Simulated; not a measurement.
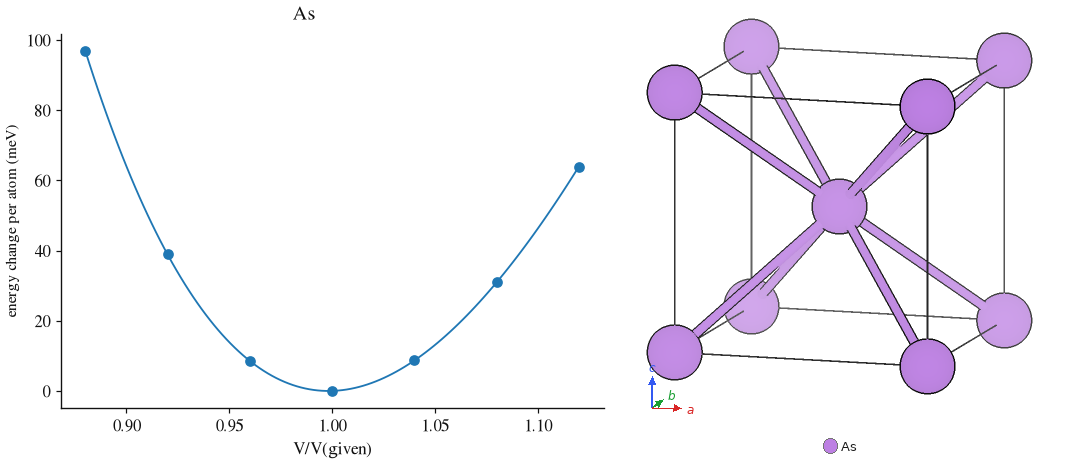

The figure shows the energy change per atom against V/V(given) for As, space group Im-3m (No. 229). The conventional cell is drawn beside the plot.

The given structure:
```
CELL_PARAMETERS angstrom
-1.64592 1.64592 1.64592
1.64592 -1.64592 1.64592
1.64592 1.64592 -1.64592
ATOMIC_POSITIONS crystal
As 0.00000 0.00000 0.00000
```

Computed with an electronic-structure code: plane-wave DFT, scalar-relativistic PAW made under PBE with cores redone for the functional, no dispersion; the given relaxed cell is scaled uniformly, energy at zero smearing counts from the unscaled cell, pressure at the given Fermi-Dirac smearing is positive in compression. Level: LDA, no spin polarisation.

- wave cutoff: 420 eV
- smearing width: 0.1 eV
- k mesh: 15×15×15

V(given) is 17.84 Å³/atom.

From this curve and the settings, what does the calculation give for the pressure at the same points?

The pressure falls from 16.49 GPa at V/V(given) 0.88 to −8.44 GPa at 1.12, and changes sign near 1.00.

```csv
V/V(given),pressure (GPa)
0.88,16.49
0.92,9.78
0.96,4.34
1.00,0.00
1.04,-3.45
1.08,-6.21
1.12,-8.44
```

Timing: 7 timed runs behind this took 0.79 to 1.4 s of wall time each (median 0.84 s), on 2 threads of Arm Neoverse V1. The hosts were shared, so the times are rough. The program was a development build.
